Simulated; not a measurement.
## Electronic structure of Cu18Te (slab) in real space

Input file:

```
crystal:
  lattice:
    - [3.834286521, 2.213726355, 0.0]
    - [0.0, 4.4274527101, 0.0]
    - [0.0, 0.0, 28.4356061156]
  atoms:
    - { symbol: Cu, position: [0.0, 0.0, 0.3165045951] }
    - { symbol: Cu, position: [0.3333333333, 0.3333333333, 0.3165045951] }
    - { symbol: Cu, position: [0.6666666667, 0.6666666667, 0.3165045951] }
    - { symbol: Cu, position: [0.3333333333, 1.0, 0.3899027571] }
    - { symbol: Cu, position: [0.6666666667, 0.3333333333, 0.3899027571] }
    - { symbol: Cu, position: [0.0, 0.6666666667, 0.3899027571] }
    - { symbol: Cu, position: [0.6666666667, 1.0, 0.463300919] }
    - { symbol: Cu, position: [0.0, 0.3333333333, 0.463300919] }
    - { symbol: Cu, position: [0.3333333333, 0.6666666667, 0.463300919] }
    - { symbol: Cu, position: [0.0, 1.0, 0.536699081] }
    - { symbol: Cu, position: [0.3333333333, 0.3333333333, 0.536699081] }
    - { symbol: Cu, position: [0.6666666667, 0.6666666667, 0.536699081] }
    - { symbol: Cu, position: [0.3333333333, 0.0, 0.6100972429] }
    - { symbol: Cu, position: [0.6666666667, 0.3333333333, 0.6100972429] }
    - { symbol: Cu, position: [0.0, 0.6666666667, 0.6100972429] }
    - { symbol: Cu, position: [0.6666666667, 1.0, 0.6834954049] }
    - { symbol: Cu, position: [0.0, 0.3333333333, 0.6834954049] }
    - { symbol: Cu, position: [0.3333333333, 0.6666666667, 0.6834954049] }
    - { symbol: Te, position: [1.0, 0.0, 0.7573464771] }
scf:
  occupations: { method: gaussian, width: 0.1 }
output:
  forces: true
  stress: false
  efg: {}
  write_density: true
  write_potential: true
  elf: true
  volumetric_format: npy
hamiltonian:
  xc: pbe
efield:
  axis: 3
  dipole_correction: true
kpoints:
  mp_grid: { grid: [10, 10, 1] }
relax:
  f_tol: 0.01
```

Run with:

```sh
dft run input.yaml --threads 4 --pin off --max-ram 10240MiB --backend cpu --events-out ev --progress --plain --runs-dir out
```

The fields are those of the relaxed geometry.

Computed without spin polarisation.

Method: DFT PBE, scalar-relativistic, plane waves, PAW.

Core electrons are frozen (PAW), and the valence fields are smoothed inside the atomic spheres.

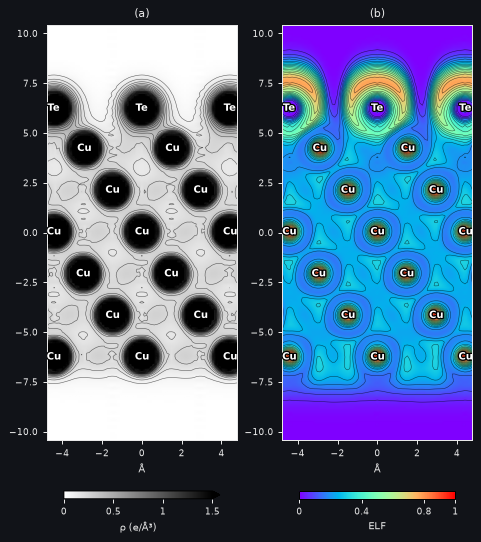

Figure 1. (a) valence electron density; (b) electron localisation function on the (110) plane of the calculation cell, a cut from vacuum to vacuum.

**What does the map show?**

- The section cuts through Cu and Te sites.
- Cu–Te (2.53 Å): the density is about 0.45 e/Å³ at the midpoint; the ELF reaches about 0.55 near the midpoint.
- The density dies away to nearly zero in the vacuum.
- The features right at Cu lie inside the PAW spheres, where the map follows smoothed inner orbitals and isn't to be read closely.

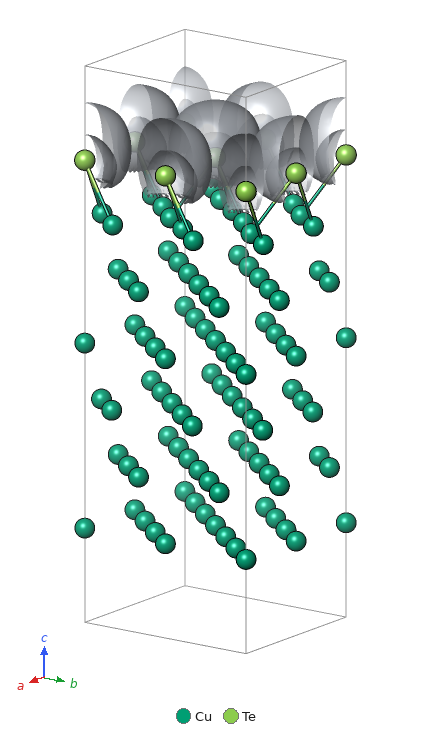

Figure 2. Isosurface of the ELF at 0.55 (grey), seen slightly off an axis. Core shells and regions of very low density are left out. Sticks mark near contacts.

**Identify the bonds, lone pairs and shells in this picture.**

The ELF exceeds this value in one region wrapped around Te (its valence shell), counted in one cell of 19 atoms. Counts are for one cell; the picture repeats the cell along the surface.

**Metal or insulator at this level of theory?**

It has no gap at the Fermi level at this level of theory.

The PBE relaxation behind this (19 atoms in its input) took 2.8 min of wall time on 4 threads of Intel Xeon Platinum 8488C (Sapphire Rapids), with a peak memory of 3.2 GiB. The host was shared, and the program was a development build.
